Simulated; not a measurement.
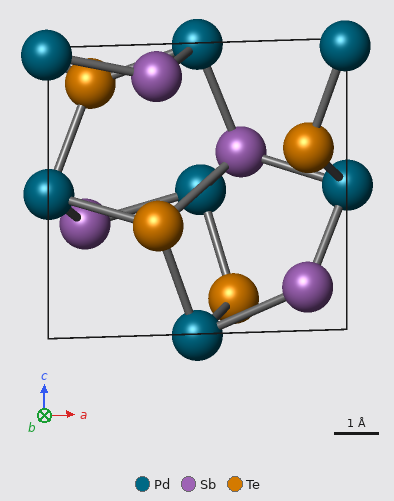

Starting frame of a dynamics run of a 12-atom cell of SbTePd. The picture is a ball-and-stick view of the simulation cell, seen along the b axis. Bonds to atoms that aren't drawn are left out.

The calculation used DFT, PAW plane waves, PBE.

The input:
```yaml
crystal:
  lattice:
    - [6.828707, -0.217544, 0.102414]
    - [-0.217544, 6.624808, 0.064353]
    - [0.102414, 0.064353, 6.644223]
  atoms:
    - { symbol: Pd, position: [0.994888, 0.998595, 0.974297] }
    - { symbol: Pd, position: [0.510936, 0.984121, 0.495314] }
    - { symbol: Pd, position: [0.499848, 0.501596, 0.995404] }
    - { symbol: Pd, position: [0.002676, 0.510888, 0.49562] }
    - { symbol: Sb, position: [0.645984, 0.633313, 0.621253] }
    - { symbol: Sb, position: [0.869393, 0.373086, 0.149332] }
    - { symbol: Sb, position: [0.123685, 0.875877, 0.390152] }
    - { symbol: Sb, position: [0.36329, 0.126313, 0.888822] }
    - { symbol: Te, position: [0.368617, 0.353715, 0.375352] }
    - { symbol: Te, position: [0.141413, 0.606712, 0.872375] }
    - { symbol: Te, position: [0.872103, 0.138897, 0.628164] }
    - { symbol: Te, position: [0.621362, 0.877207, 0.118063] }
kpoints:
  mp_grid: { grid: [2, 2, 2] }
magnetization:
  spin_polarized: false
scf:
  occupations: { method: fermi_dirac, width: 0.1 }
hamiltonian:
  pseudopotentials: { kind: paw }
  xc: pbe
basis:
  ecutwfc: 420
md:
  timestep: 0.5
  n_steps: 40
  ensemble: nve
  temperature: 900.0
  initial_velocities: maxwell_boltzmann
  seed: 382100
```

Launched with:
```bash
dft run input.yaml --threads 2 --pin off --max-ram 2560MiB --backend cpu --events-out ev --progress --plain --runs-dir out
```

> What does the trajectory do?

The mean temperature in the second half is 839 K (standard deviation 16 K). The potential energy in the second half lies on average 7.2 meV per atom above the first frame. Root-mean-square distances from the starting positions over the second half, with the common drift of all atoms taken out: Te 0.07 Å, Pd 0.07 Å, Sb 0.04 Å. The run lasts only 20 fs, too short to tell vibration from diffusion.

Along the run (each row but the first and the last is the mean over the interval that it begins):

```csv
time (fs),potential energy (meV/atom),T (K)
0.0,0.0,900
2.5,1.1,891
5.0,2.1,882
7.5,3.3,872
10.0,4.7,860
12.5,6.2,847
15.0,7.8,834
17.5,9.4,821
20.0,10.3,813
```

The paths of the atoms, magnified 5 times:

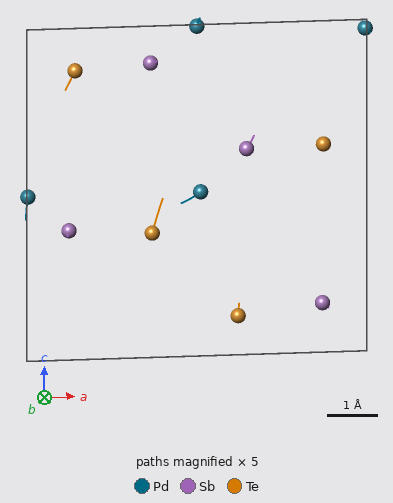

Limits of the set-up: the k-point mesh may be coarse for a cell with partly filled bands.

Cost: the run behind this (12 atoms in its input) took 99 s of wall time on 2 threads of Intel Xeon 6975P-C (Granite Rapids). The host was shared, so the time is rough. The program was a development build.
